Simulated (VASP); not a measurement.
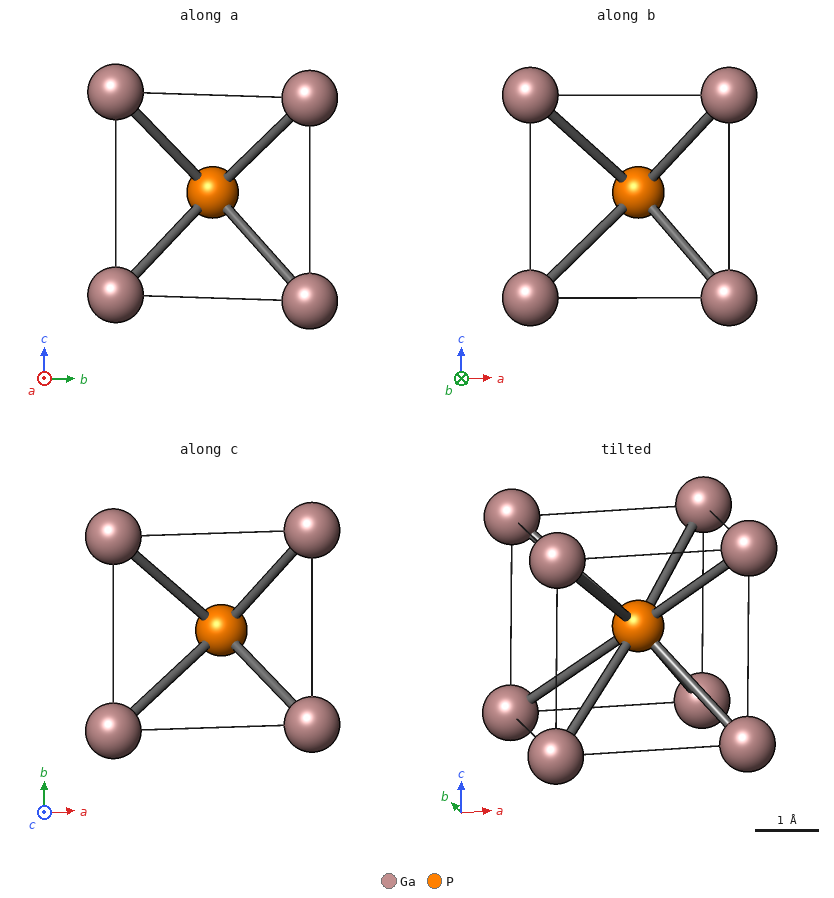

An orthographic ball-and-stick view of the structure, along the a axis, along the b axis, along the c axis and slightly off an axis. The parallelepiped is the unit cell.

Lattice parameters: a = 3.190 Å, b = 3.119 Å, c = 3.257 Å, α = 91.84°, β = 90.04°, γ = 88.14°. Put a along x and b in the xy plane.

> Convert the drawing into a POSCAR file, with free fractional coordinates to two decimals.

```
Ga P
1.0
     3.190    0.000    0.000
     0.101    3.118    0.000
    -0.002   -0.105    3.256
Ga P
1 1
Direct
  0.00 0.00 0.00
  0.54 0.50 0.52
```

Provenance: a structure type filled with these elements by a generator (whether the compound takes this form wasn't checked). Earlier steps of the study may have refined or changed the cell and positions. It was the input of a calculation with VASP.

Cost: the r2SCAN single point behind this (2 atoms in its input) needed 47 s on one MPI rank of Intel Xeon 6975P-C. Command: `mpirun -np 1 vasp_std`. The host was shared with other jobs, which can slow a run.
